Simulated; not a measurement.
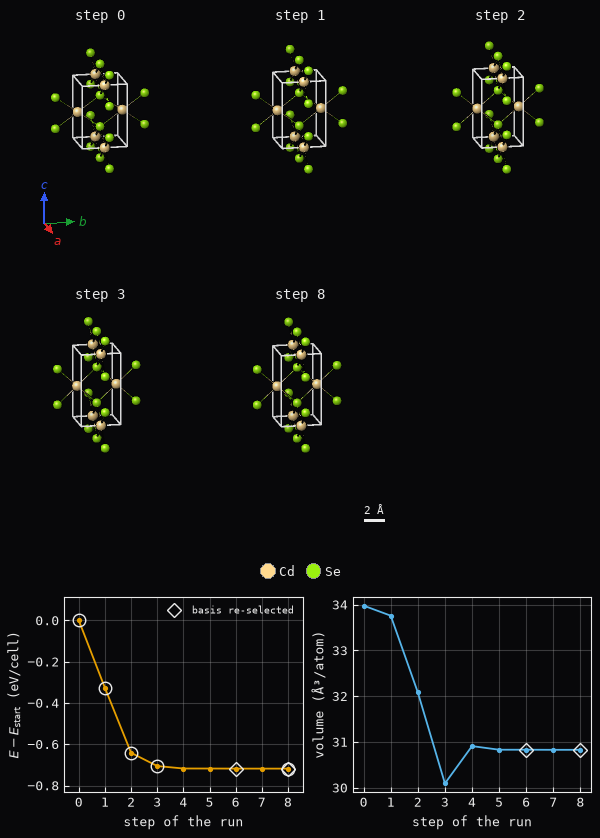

Frames of a relaxation of a crystal of CdSe (a generated structure, set up in P4_2/mmc), marked on the history of the run. The picture is a ball-and-stick view of the cell of the calculation, seen slightly off an axis.

Method: DFT PBE, scalar-relativistic, plane waves, PAW. (plane-wave cutoff 420 eV; k-point mesh 10 × 10 × 8; occupations gaussian; smearing width 0.1 eV; no spin polarisation; cell and atoms relaxed; force threshold 0.01 eV/Å; at most 80 steps)

Q: Describe the path.

A: No atom moves by more than 0.005 Å relative to the cell. Cell: a = b 4.581 → 4.094 Å (−10.6 %), c 6.478 → 7.356 Å (+13.6 %). Volume −9.3 %. Among the contacts that change: Se–Se 3.239 → 3.678 Å, Cd–Se 2.805 → 2.752 Å. Among the angles between lasting bonds that change: Se–Cd–Se 70.5° → 83.9°, Se–Cd–Se 109.5° → 96.1°, Cd–Se–Cd 109.5° → 96.1°. The space group stays P4_2/mmc (No. 131). After 6 accepted moves (8 points after the start) the energy has fallen by 0.718 eV per cell of the calculation. All forces vanish by symmetry, so only the cell relaxes. The pressure goes from −0.09 to 0.00 GPa. The SCF was repeated twice at an unchanged geometry on a basis and grid sized afresh for the cell, which shifted the energy by 0.3 meV per cell of the calculation at most. The run took 8.2 min on 1 thread of Arm Neoverse N1, with other jobs on the host, peak memory 0.68 GiB. Energy changes below include the shifts from bases selected anew. From step 0 to 1: volume −0.6 %, energy −0.327 eV per cell of the calculation. From step 1 to 2: volume −5.0 %, energy −0.314 eV per cell of the calculation. From step 2 to 3: volume −6.2 %, energy −64.1 meV per cell of the calculation. From step 3 to 8: volume +2.4 %, energy −12.5 meV per cell of the calculation.
